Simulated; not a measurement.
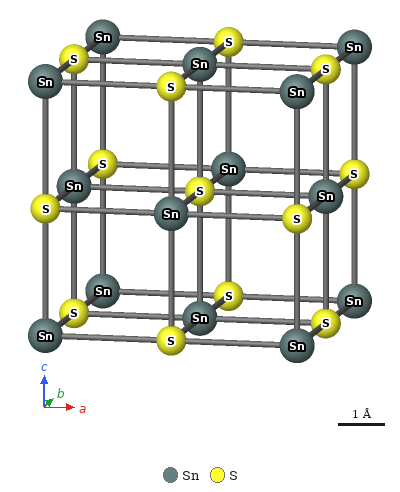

*The input geometry (ball-and-stick view of the cell 4 times as large as that of the calculation, set on its symmetry axes, seen slightly off an axis).*

## Band-structure calculation, with input and output: SnS (part 1 of 2)

The run: band-structure calculation of SnS (Fm-3m, 2 atoms in the cell). Method and program: DFT, HSE06, plane waves, PAW, no spin polarisation (unnamed code).

The structure was built on a prototype by a generator. The geometry comes from this level: r2SCAN (a point of a series of strains). It belongs to a series of runs on one base structure; here: hydrostatic strain -3.0%.

The program's output
```
Warning: output.stress: scf.convergence.dr2_threshold = 1e-7 eV (the SCF's general default) is looser than the 2e-10 eV advised for a printed stress (1e-10 eV for each atom of the cell: 2). What an SCF threshold leaves in a stress goes as its square root, and in the free energy as the threshold itself, and one threshold admits the most on a small cell: of the crystals measured, under no hybrid functional and no lock of the moments, on runs that ended without the residual-converged pass, on stresses that held no estimate of that error, the worst erred by over 100 MPa in a component at 1e-7 eV an atom and by under 5 at 1e-10. Set scf.convergence.dr2_threshold to 2e-10 eV or tighter. The threshold is an SCF's pass mark: one that does not reach it within its budget of iterations ends unconverged, or closes short of it on a stop that the run arms, and scf.convergence.dr2_threshold's page says what that costs each kind of run
Warning: output.stress: scf.exx.energy_threshold = 1e-6 eV is looser than the 2e-8 eV advised for a stress under a hybrid functional (1e-8 eV for each atom of the cell: 2). Every SCF of the exchange loop can meet its threshold on dr2 while the loop round them stops early: no threshold on dr2 bounds what that leaves in the stress. Set scf.exx.energy_threshold to 2e-8 eV or tighter. The threshold is the loop's pass mark: a loop that does not reach it within its budget of cycles ends unconverged, and scf.exx.energy_threshold's page has the law
scf.n_extra_bands = 4 over 10 filled bands (N_el = 20.0): the run solves 14 bands
Engine: dft, x86_64-unknown-linux-gnu
Pseudopotentials: kind: paw
Pseudopotential: Sn, paw, valence charge 14, recommended cutoff 420 eV (normal), Sn.paw
Pseudopotential: S, paw, valence charge 6, recommended cutoff 420 eV (normal), S.paw
Functional definition: HSE06
  parameter a = 0.25
  parameter omega = 0.11/bohr
  exchange = pbe_x - a*pbe_x_sr(omega) + a*exact_x_sr(omega)
  correlation = pbe_c
Crystal: 2 atoms, lattice volume = 44.683 Å³
Basis set: ecut = 420 eV, 893 PW (Γ), exchange–correlation on 54×54×54 points (8 copies of the dense FFT grid, shifted against one another)
Bands: 14, of which v1, the nominal top of the filled ones, is band 10 counted from 1 (9 counted from 0)
Symmetry: 48 space group operations
Space group: Fm-3m (ITA 225), of the structure as read, at distance tolerance 3.5e-5 Å
k-points: 16 of 216
Non-local potential: Sn, projectors of the file, l = 0: 2, l = 1: 2, l = 2: 2, l = 3: 2
Non-local potential: S, projectors of the file, l = 0: 2, l = 1: 2, l = 2: 2
PAW form: soft (Blöchl's): semilocal exchange-correlation on the pseudo side does not see the compensation charge
PAW frozen core: Sn, regenerated for the run's functional, and the local potential with it (the file was generated under x = pbe(κ = 0.804, μ = 0.2195149727645171), c = pbe(β = 0.06672455060314922))
PAW frozen core: S, regenerated for the run's functional, and the local potential with it (the file was generated under x = pbe(κ = 0.804, μ = 0.2195149727645171), c = pbe(β = 0.06672455060314922))
PAW one-centre angular grid: Sn, 590 points (default); XC on 64 Gauss nodes
PAW one-centre angular grid: S, 110 points (default); XC on 64 Gauss nodes
Initial density: superposition of atomic densities (neutral atoms: chi_scale 0, normalization atom), corrected by the library's trained network
Initial wavefunctions: pseudopotential atomic-orbital guess
Functional: x = pbe(κ = 0.804, μ = 0.2195149727645171), c = pbe(β = 0.06672455060314922), warm-up for x = pbe(κ = 0.804, μ = 0.2195149727645171) + 0.25 (exact − pbe) at short range (hse, ω = 0.20786987370883472 Å⁻¹), c = pbe(β = 0.06672455060314922); HSE06 as pw.x's `hse` composes it (authors' and Libxc's form: `xc: wpbeh`)
SCF iter   1: F=—  HF=-6927.015057 eV  |F-HF|=—  |Δ(HF+E_count)|=         —  Δρ=1.96e-3  dr2=2.49e-3  ethr=1.77e-3  ⟨swp⟩=9.2  Hψ=1001  notcnv=0
preconditioner: auto → none  [insulator: Δε(μ)=1.071 eV  Ē_g=17.919 eV  σ=0.020 eV  W_gap=1.00  n_scr=14 (ndim 8)  ℏωp=24.8 eV  f_vac=0.000  D(μ)=0.00/eV (n_scr^D=0)]
SCF iter   2: F=—  HF=-6927.015017 eV  |F-HF|=—  |Δ(HF+E_count)|=   3.98e-5  Δρ=8.33e-4  dr2=4.45e-4  ethr=1.25e-5  ⟨swp⟩=5.8  Hψ=727  notcnv=0  defer=14
iter 3 solved again at ethr=2.07e-8 eV; its pass at ethr=2.23e-6 eV (dr2=4.14e-6 eV) is discarded
SCF iter   3: F=-6927.014961 eV  HF=-6927.014960 eV  |F-HF|=1.15e-6  |Δ(HF+E_count)|=   5.71e-5  Δρ=1.09e-4  dr2=3.62e-6  ethr=2.07e-8  ⟨swp⟩=4.8  Hψ=1141  notcnv=0  defer=2
eigensolver tolerance schedule: the retry pair's looser diagonalisation over-reported the residual by 0.14 of it (diagonalisation noise at 0.14 of the residual, at the tolerance the schedule requests for it); recorded, not acted on — ethr = c·dr2/N_el stays at c = 1.0e-1
SCF 1 stopped early in 3 iterations: F = -6927.014961 eV  dr2 = 3.62e-6
  greatest PAW one-centre occupation: 0.992 electrons in one spin orbital (limit 2), on the Sn atom at site 0 (counted from 0), in its partial waves of l = 2
Initial density: handed on by an earlier stage of this run
Initial wavefunctions: those handed on with the density
Functional: x = pbe(κ = 0.804, μ = 0.2195149727645171) + 0.25 (exact − pbe) at short range (hse, ω = 0.20786987370883472 Å⁻¹), c = pbe(β = 0.06672455060314922); HSE06 as pw.x's `hse` composes it (authors' and Libxc's form: `xc: wpbeh`)
Exchange kernel: α = 0.2500, screened, ω = 0.2079 Å⁻¹, Wigner–Seitz truncation, v(0) = 1046.6148 eV·Å³, q-mesh 6×6×6, nearest image of the exchange supercell L = 23.90 Å, pair-density grid 15×15×15, without the augmentation charges, whose exchange is taken in its separable form by FFT convolution over the k-point mesh (sized by the pseudopotential files, 24×24×24 at the most), smooth part of the exact exchange by density-matrix convolution in up to 2.87 GiB of GPU memory as planned if the GPU has room (build and FFT work areas not counted)
Frozen-core exchange: fock
SCF iter   1: F=—  HF=-6931.521294 eV  |F-HF|=—  |Δ(HF+E_count)|=         —  Δρ=4.68e-3  dr2=6.96e-3  ethr=1.81e-7  ⟨swp⟩=8.1  Hψ=1260  notcnv=0
preconditioner: auto → none  [insulator: Δε(μ)=1.033 eV  Ē_g=20.008 eV  σ=0.020 eV  W_gap=1.00  n_scr=14 (ndim 8)  ℏωp=24.8 eV  f_vac=0.000  D(μ)=0.00/eV (n_scr^D=0)]
SCF iter   2: F=—  HF=-6931.518636 eV  |F-HF|=—  |Δ(HF+E_count)|=   2.66e-3  Δρ=1.73e-3  dr2=1.34e-3  ethr=1.81e-7  ⟨swp⟩=4.6  Hψ=831  notcnv=0
SCF iter   3: F=—  HF=-6931.522360 eV  |F-HF|=—  |Δ(HF+E_count)|=   3.72e-3  Δρ=8.79e-4  dr2=4.57e-4  ethr=1.81e-7  ⟨swp⟩=4.2  Hψ=869  notcnv=0
SCF iter   4: F=—  HF=-6931.522209 eV  |F-HF|=—  |Δ(HF+E_count)|=   1.51e-4  Δρ=1.46e-4  dr2=2.06e-5  ethr=1.81e-7  ⟨swp⟩=4.0  Hψ=579  notcnv=0
SCF iter   5: F=-6931.522241 eV  HF=-6931.522242 eV  |F-HF|=1.80e-6  |Δ(HF+E_count)|=   3.36e-5  Δρ=7.59e-5  dr2=4.11e-6  ethr=7.37e-8  ⟨swp⟩=3.8  Hψ=455  notcnv=0
SCF 2 stopped early in 5 iterations: F = -6931.522241 eV  dr2 = 4.11e-6
  greatest PAW one-centre occupation: 0.993 electrons in one spin orbital (limit 2), on the Sn atom at site 0 (counted from 0), in its partial waves of l = 2
hybrid outer 1: dexx = +4.225e-3 eV, tail = 4.86e-5 eV
Exchange kernel: α = 0.2500, screened, ω = 0.2079 Å⁻¹, Wigner–Seitz truncation, v(0) = 1046.6148 eV·Å³, q-mesh 6×6×6, nearest image of the exchange supercell L = 23.90 Å, pair-density grid 15×15×15, without the augmentation charges, whose exchange is taken in its separable form by FFT convolution over the k-point mesh (sized by the pseudopotential files, 24×24×24 at the most), smooth part of the exact exchange by density-matrix convolution in up to 2.87 GiB of GPU memory as planned if the GPU has room (build and FFT work areas not counted)
Frozen-core exchange: fock
SCF iter   1: F=—  HF=-6931.522052 eV  |F-HF|=—  |Δ(HF+E_count)|=         —  Δρ=3.47e-5  dr2=6.09e-7  ethr=1.21e-6  ⟨swp⟩=4.1  Hψ=541  notcnv=0
preconditioner: auto → none  [insulator: Δε(μ)=1.008 eV  Ē_g=19.999 eV  σ=0.020 eV  W_gap=1.00  n_scr=14 (ndim 8)  ℏωp=24.8 eV  f_vac=0.000  D(μ)=0.00/eV (n_scr^D=0)]
SCF iter   2: F=—  HF=-6931.522052 eV  |F-HF|=—  |Δ(HF+E_count)|=   3.20e-7  Δρ=1.03e-5  dr2=1.59e-7  ethr=2.57e-9  ⟨swp⟩=4.2  Hψ=576  notcnv=0
SCF iter   3: F=—  HF=-6931.522053 eV  |F-HF|=—  |Δ(HF+E_count)|=   4.28e-7  Δρ=5.69e-6  dr2=1.63e-8  ethr=1.99e-10  ⟨swp⟩=4.4  Hψ=816  notcnv=0  defer=1
SCF iter   4: F=-6931.522053 eV  HF=-6931.522053 eV  |F-HF|=2.55e-11  |Δ(HF+E_count)|=   6.61e-9  Δρ=5.00e-7  dr2=6.30e-10  ethr=7.64e-11  ⟨swp⟩=3.0  Hψ=505  notcnv=0
SCF 3 converged in 4 iterations: F = -6931.522053 eV  dr2 = 6.30e-10
  Residual-converged pass: ⟨swp⟩=3.2  Hψ=442  notcnv=0  max |occ|·‖R‖ = 2.4e-6 eV (tolerance 2.4e-6 eV)  dr2=6.05e-10  dr2_onsite=5.50e-11  max |Δocc| = 3.1e-20
```

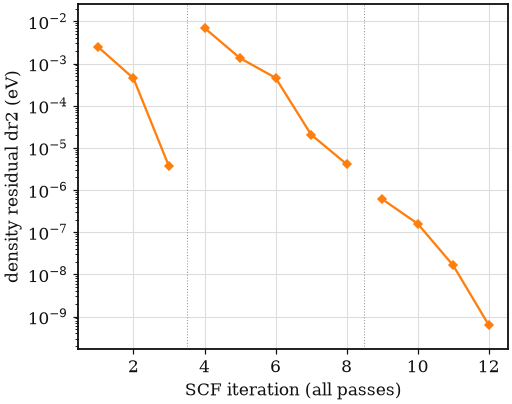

*Convergence of the self-consistent field: density residual dr2 against the SCF iteration. The run starts with a semilocal functional; after that each stretch between dotted lines is one SCF of the hybrid functional between two exact rebuilds of the exchange operator by the outer loop. Early passes are stopped at a loose threshold.*

The passes take 3, 5 and 4 iterations.

```
hybrid outer 2: dexx = +3.827e-7 eV, tail = 6.12e-9 eV, Δε = 4.11e-3 eV (about 9.75e-5 eV left of the loop's levels)
NSCF: frozen V_eff on 9 k-points, pencils in batches of 32, up to order 64
hybrid SCF converged: 2 outer / 9 inner (+3 warm-up), last move |dexx| = 3.83e-7 eV, tail = 6.12e-9 eV
Stability not checked: this state was not tested for a lower state beside it, because the functional holds exact exchange (a hybrid, or Hartree-Fock), whose exchange loop this test does not read (fock_operator; see scf.lower_state_search)
Free energy (F): -6931.522053 eV
Frozen-core exchange: fock
Harris-Foulkes:  -6931.522053 eV  (|F-HF|=2.55e-11)
Internal energy: -6931.522053 eV  (E = F + TS)
E sigma→0 (E₀):  -6931.522053 eV
Fermi energy:    10.505004 eV
--- Per-component energies (eV) ---
  E_band       = -112.162389
  E_kinetic    = 292.624653
  E_local      = -986.938995  (includes V_loc(G=0)·N_el)
  E_nonlocal   = -5.160400
  E_hartree    = 580.650513
  E_xc         = -380.002879
  E_vxc        = -148.804083  (∫ρ·V_xc dr)
  E_exx        = -47.488984  (= α·E_x^exact, valence–valence)
  E_paw        = -4791.796744  (= ΣΔE_a)
  E_vpaw       = -330.205969  (= ΣTr[D̂ρ^β])
  E_aug_tail   = 0.000001  (compensation charges beyond the density's cutoff)
  E_ewald      = -1593.574742
  E_core_change = 0.165524  (= ΣΔE_core)
  E_smearing   = -0.000000  (= −TS)
  E_closure    = 0.000001  (closes the sum)
  Σ components = -6931.522053   (vs F -6931.522053, Δ=0.00e0)
--- Forces (eV/Å), atoms counted from 1 ---
  atom   1  Sn    -0.00000000    -0.00000000     0.00000000
  atom   2  S      0.00000000    -0.00000000     0.00000000
  max |Σ_I F_I| component: 8.41e-30 eV/Å
--- Stress (GPa, compression-positive) ---
        5.813652      -0.000000       0.000000
        0.000000       5.813652      -0.000000
       -0.000000       0.000000       5.813652
  P = ⅓ Tr σ = 5.8137 GPa (58.137 kbar)
--- Band table (eV; the first three rows and the last of 16) ---
  k-point 0: bands = ["-14.1248", "-14.1248", "-14.1154", "-14.1154", "-14.1154", "-6.6829", "4.9403", "6.3762", "6.3762", "6.3762", "15.8006", "15.8006", "15.8006", "16.1751"]
  k-point 1: bands = ["-14.1287", "-14.1287", "-14.1145", "-14.1094", "-14.1094", "-6.4064", "3.0882", "6.4170", "6.4170", "7.9633", "13.7406", "14.0191", "14.0191", "16.6108"]
  k-point 2: bands = ["-14.1382", "-14.1382", "-14.1130", "-14.0958", "-14.0958", "-5.7162", "0.9550", "6.5406", "6.5406", "9.3826", "11.8766", "12.2269", "12.2269", "17.5116"]
  k-point 15: bands = ["-14.1796", "-14.1194", "-14.1179", "-14.0916", "-14.0780", "-4.7223", "1.9767", "2.8500", "3.9598", "7.4538", "13.3454", "13.9906", "15.8355", "17.5117"]
```

File bands.tsv
```
# k_distance	band_0	band_1	band_2	band_3	band_4	band_5	band_6	band_7	band_8	band_9	band_10	band_11	band_12	band_13
# fermi_ev = 10.505010
# lock_threshold_ev = 1e-6
# [0, 0, 0] at k_distance = 0.000000
# [0.5, 0, 0.5] at k_distance = 1.115441
# [0.625, 0.25, 0.625] at k_distance = 1.509809
# [0.375, 0.375, 0.75] at k_distance = 2.192874
# [0.5, 0.5, 0.5] at k_distance = 2.875939
# [0.5, 0.25, 0.75] at k_distance = 3.664675
# [0.5, 0.475, 0.525] at k_distance = 4.374537
# [-0.072428, -0.070638, 0.492065] at k_distance = 5.586788
# [-0.077962, -0.046061, 0.469808] at k_distance = 5.661695
# levels_relative_to = fermi_ev
# free_energy_ev = -6931.522053
# largest_residual_norms_ev = 2.537e-4 2.541e-4 9.568e-5 1.990e-4 1.992e-4 2.488e-4 3.175e-4 1.279e-3 1.178e-3 6.037e-4 1.293e-3 8.380e-4 8.342e-4 1.982e-3
0.000000	-24.629789	-24.629789	-24.620439	-24.620439	-24.620439	-17.187918	-5.564715	-4.128823	-4.128823	-4.128823	5.295615	5.295615	5.295615	5.670138
1.115441	-24.699569	-24.635603	-24.613834	-24.582948	-24.582948	-15.255399	-8.110031	-7.129128	-5.817799	-5.817799	2.353881	6.118487	6.118487	6.176395
1.509809	-24.681555	-24.625771	-24.621836	-24.593315	-24.587977	-15.273034	-9.018231	-7.592379	-5.239406	-3.719169	2.982404	3.842602	5.309262	5.735774
```

Timing: the HSE06 single point behind this (2 atoms in its input) took 22 s of wall time on one NVIDIA H100 GPU, with 2 threads of AMD EPYC 7R13 (Zen 3). The host was shared with other jobs. The unnamed code was a development build.
